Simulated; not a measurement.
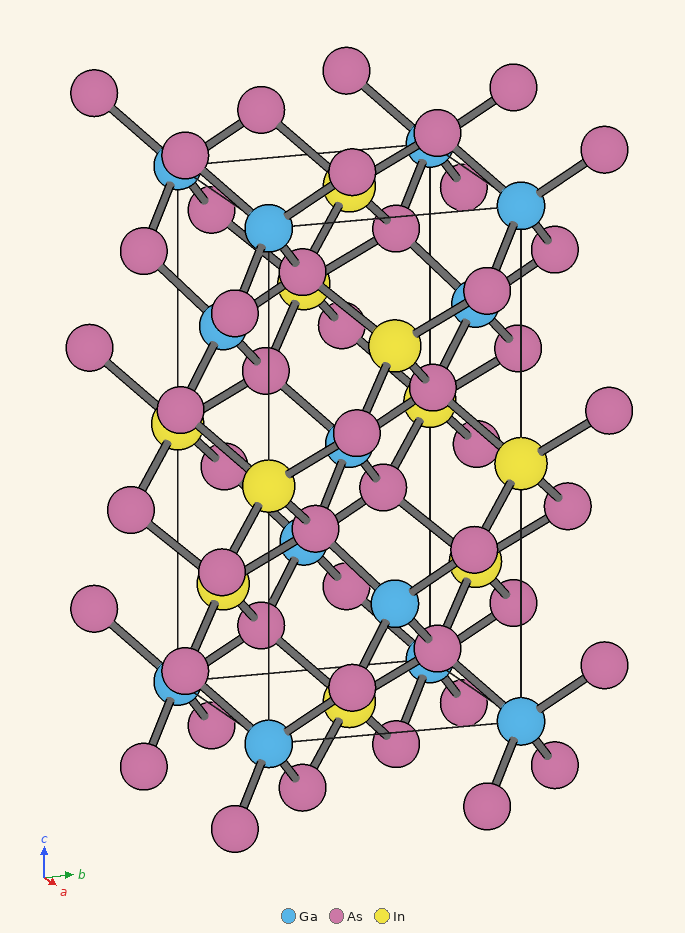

View slightly off an axis, drawn as a ball-and-stick model. Thin lines show the conventional unit cell, with boundary atoms drawn in all their periodic places. Outside the box, the atoms bonded to those within are drawn.

InGaAs$_{2}$, space group I-42d (No. 122), a = 5.90 Å, b = 5.90 Å, c = 11.70 Å, α = 90.00°, β = 90.00°, γ = 90.00°.

Run with DFT, HSE06, plane waves, PAW and these settings: plane-wave cutoff 420 eV, k-points about 0.38 Å⁻¹ apart, Fermi-Dirac smearing of 0.02 eV, no spin polarisation.

**Metal or not?**

A semiconductor at this level, with a gap of 0.78 eV, direct.

**What pressure does the calculation give for this cell?**

The computed pressure is 0.2 GPa (compressed: it would expand).

The structure comes from a structure type filled with these elements by a generator (whether the compound takes this form wasn't checked). Earlier steps of the study may have refined or changed the cell and positions. A calculation with the program used it as input.

Run time: the HSE06 single point behind this (8 atoms in its input) took 1.8 min of wall time on one NVIDIA H100 GPU, with 2 threads of AMD EPYC 7R13 (Zen 3). The host was shared, so the time is rough. The program was a development build.
